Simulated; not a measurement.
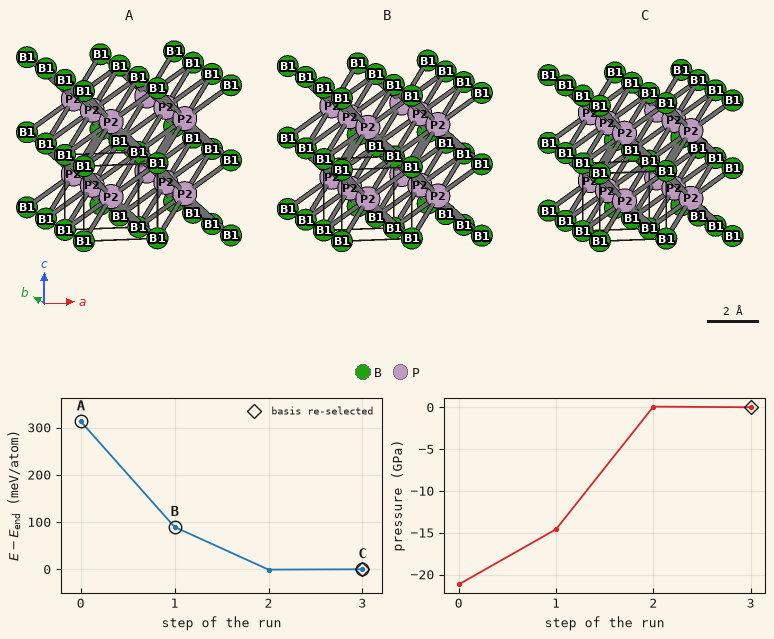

Frames of a relaxation of crystalline BP (a generated structure, set up in Pm-3m) (coarse preliminary run), marked on the history of the run. A ball-and-stick model of the cell of the calculation, repeated 2 × 3 × 2 with one cell outlined, seen slightly off an axis.

Computed with an electronic-structure code, DFT PBE, scalar-relativistic, plane waves, PAW. Set-up: plane-wave cutoff 420 eV; k-point mesh 6 × 6 × 6; occupations gaussian; smearing width 0.1 eV; no spin polarisation; cell and atoms relaxed; force threshold 0.04 eV/Å; at most 70 steps.

Q: Describe the path.

A: No atom moves by more than 0.005 Å relative to the cell. Cell: a = b = c 3.028 → 2.733 Å (−9.8 %). Volume −26.5 %. Some distances before and after: B1–P2 2.622 → 2.367 Å. The space group stays Pm-3m (No. 221). The energy falls by 313 meV per atom in 2 accepted moves (3 points after the start). All forces vanish by symmetry, so only the cell relaxes. The pressure goes from −21.19 to 0.01 GPa. The SCF was repeated once at an unchanged geometry on a basis and grid sized afresh for the cell, which shifted the energy by 0.7 meV per atom at most. The run took 2.8 s on 1 thread of Intel(R) Xeon(R) Platinum 8259CL CPU @ 2.50GHz (Skylake/Cascade Lake), with other jobs on the host, peak memory 0.33 GiB. Energy changes below include the shifts from bases selected anew. From step 0 to 1: volume −13.9 %, energy −223 meV per atom. From step 1 to 3: volume −14.6 %, energy −89.5 meV per atom.

| step | E − E(0), meV/atom | pressure, GPa | volume, Å³/atom | note |
| --- | --- | --- | --- | --- |
| 0 | 0.00 | -21.19 | 13.884 |  |
| 1 | -223.42 | -14.58 | 11.951 |  |
| 2 | -313.66 | 0.08 | 10.206 |  |
| 3 | -312.94 | 0.01 | 10.206 | same geometry, new basis |
